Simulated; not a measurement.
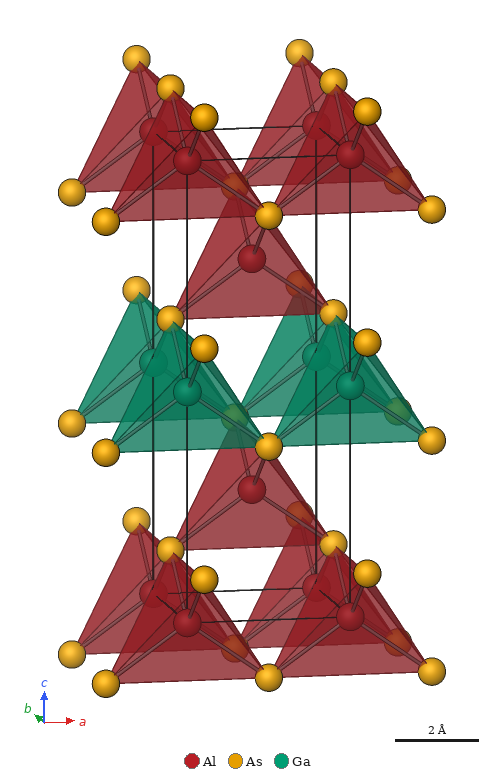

View slightly off an axis, drawn as a polyhedral model. The conventional unit cell is outlined; an atom on or near a face, edge or corner is repeated at each equivalent position. Some neighbours outside the box are added.

Al₃GaAs₄, space group P-4m2 (No. 115), a = 4.016 Å, b = 4.016 Å, c = 11.333 Å, α = 90.00°, β = 90.00°, γ = 90.00°. The model was built from a structure type filled with these elements by a generator (whether the compound takes this form wasn't checked). Earlier steps of the study, as a rule a relaxation of our own, may have changed the cell and positions, so they can lie some per cent off the listed ones. It went into a calculation with the program.

This one geometry was computed with an electronic-structure code (DFT, plane waves, PAW) at five levels of theory: PBE with spin-orbit coupling, PBE, PBE0, HSE06 and r2SCAN. It was relaxed beforehand with r2SCAN.

Which level gives the highest pressure at this volume, and what does that say about its equilibrium volume?

Highest: PBE with spin-orbit coupling (2.1 GPa) and PBE (2.1 GPa), which points to the largest equilibrium volume. Lowest, with the smallest volume: PBE0 (0.2 GPa), HSE06 (0.4 GPa) and r2SCAN (0.0 GPa). Levels within 0.5 GPa of each other can't be told apart.

How does the band gap change with the level of theory?

PBE with spin-orbit coupling: a gap of 1.34 eV, indirect, though the smallest direct gap is only 10 meV larger; PBE: a gap of 1.44 eV, indirect, though the smallest direct gap is only 9 meV larger; r2SCAN: a gap of 1.80 eV, indirect, though the smallest direct gap is only 7 meV larger; HSE06: a gap of 2.07 eV, indirect; PBE0: a gap of 2.71 eV, indirect.

Collect the results in a table.

| level | cutoff (eV) | k-mesh of the run's cell | gap (eV) | pressure (GPa) |
| --- | --- | --- | --- | --- |
| PBE with spin-orbit coupling | 420 | 6×6×2 | 1.34 | 2.1 |
| PBE | 420 | 6×6×2 | 1.44 | 2.1 |
| PBE0 | 420 | 4×4×2 | 2.71 | 0.2 |
| HSE06 | 420 | 4×4×2 | 2.07 | 0.4 |
| r2SCAN | 500 | 6×6×2 | 1.80 | 0.0 |

Gaps are taken on the k-mesh, the band path or extra points of each run.

Timing: 5 timed runs behind this (inputs of 8 atoms) needed 11 s to 2.2 min of wall time each (median 47 s), on 4 threads of Arm Neoverse V1. For example: r2SCAN single point, 11 s; PBE band structure, 16 s; HSE06 single point, 2.2 min; PBE0 single point, 2.2 min. Launch command: `dft run input.yaml --threads 4 --pin off --max-ram 6451MiB --backend cpu --events-out ev --progress --plain --runs-dir out`. This isn't a like-for-like benchmark. The hosts were shared, and the program was a development build.
